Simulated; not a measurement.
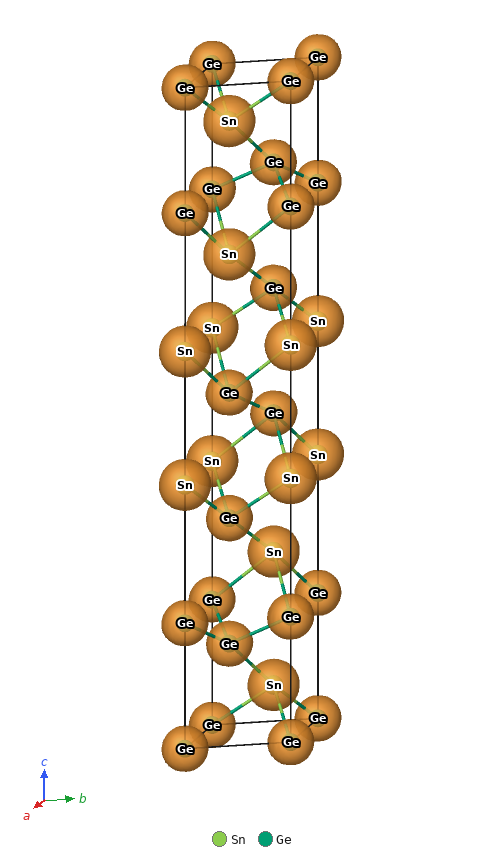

Figure. Sn₂Ge₃. Isosurface of the valence pseudo-density at 0.6 e/Å³ (orange), seen slightly off an axis. Sticks mark near contacts.

Space group R-3m; a cell that goes back to a database of computed crystals (as listed there, or changed since), not necessarily the ambient phase; a generated structure, not necessarily the stable one.

The calculation used an electronic-structure code, DFT PBE, scalar-relativistic, plane waves, PAW.

In a PAW calculation such maps are meaningful between the atoms, not at the nuclei.

> What does this surface tell about the bonding?

At this value the density breaks into separate islands; it holds about 75 % of the electrons treated as valence (semicore included). It bridges none of the near contacts. It is pinched off along the shortest Ge–Ge (2.61 Å), Sn–Ge (2.86 Å) and Sn–Ge (3.05 Å) contacts. On the grid the lowest density along these lines, outside the cores, is 0.37 e/Å³ (Ge–Ge, 2.61 Å), 0.28 e/Å³ (Sn–Ge, 2.86 Å) and 0.2 e/Å³ (Sn–Ge, 3.05 Å).

> Which way does charge flow, and how much by Bader's partition?

Electrons move from Sn towards Ge. Bader charges: Sn +0.37 and Ge −0.43 to −0.15 e.

> Does the calculation make it a metal, or give it a gap?

It is gapless in this calculation (a metal or semimetal).

The PBE single point behind this (5 atoms in its input) took 2.2 min of wall time on one thread of Intel Xeon 6975P-C (Granite Rapids), with a peak memory of 1.4 GiB. The command was `dft run input.yaml --threads 1 --pin off --max-ram 2560MiB --backend cpu --events-out ev --progress --plain --runs-dir out`. The host was shared with other jobs. The program was a development build.
